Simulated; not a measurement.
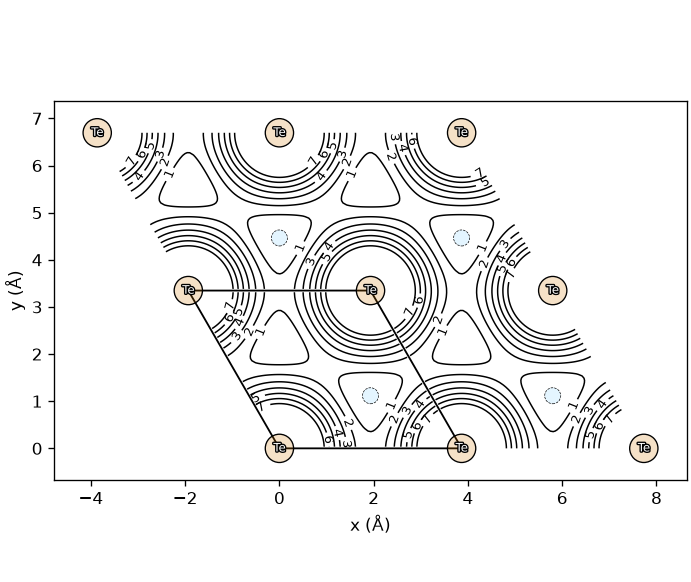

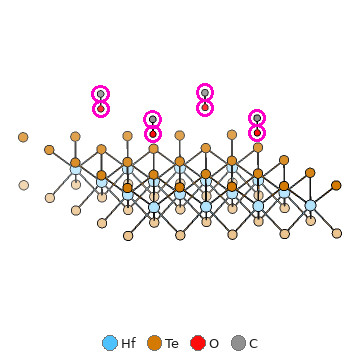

Energy landscape of CO on a two-dimensional sheet of HfTe₂ of the 1H type (12 atoms of substrate and one adsorbate in a 2 × 2 cell). CO (O end down) is moved over the surface cell at a fixed height above a rigid substrate; the origin of the map has the adsorbate above Te5; the height is held at 3.80 Å. Places are given modulo a cell vector. The map is drawn in real space over the plane of the surface. The grid has 6 × 6 points; 10 points were computed and 26 follow by symmetry. Places are given in fractions of the 1 × 1 surface cell. Energies: meV, counted from the lowest grid point. At a fixed height the lowest place need not be the adsorption site. These are results of DFT PBE+D3(BJ), scalar-relativistic, plane waves, PAW, not measurements. Settings: cutoff 420 eV, k-mesh 6×6×1, gaussian smearing 0.05 eV, no spin polarisation.

The picture shows contour lines labelled in meV (none above 7), labelled circles for the atoms of the top layer and small ones for the second layer, the outline of one cell of the 2 × 2 shown. Between grid points the surface is interpolated. The second picture is the structure at the lowest point; rings mark the moved atoms.

Q: Where are the wells?

A: The lowest grid point is at a threefold hollow over a second-layer Hf atom, (4/6, 2/6) of the cell vectors. The highest grid point, the top site over a surface Te atom, (0/6, 0/6) of the cell vectors, lies 12.9 meV above the lowest. On the interpolated surface the easiest way out of the lowest well to a well of about the same depth near a threefold hollow, (2/6, 4/6) of the cell vectors passes a barrier of about 1.3 meV.

Each point was launched as `dft run input.yaml --threads 2 --pin off --max-ram 6144MiB --backend cpu --events-out ev --progress --plain --runs-dir out`. Time for the 10 points that were run: 32 min on 2 threads of Arm Neoverse V1 (shared host).

PAW datasets: the set soft_1.
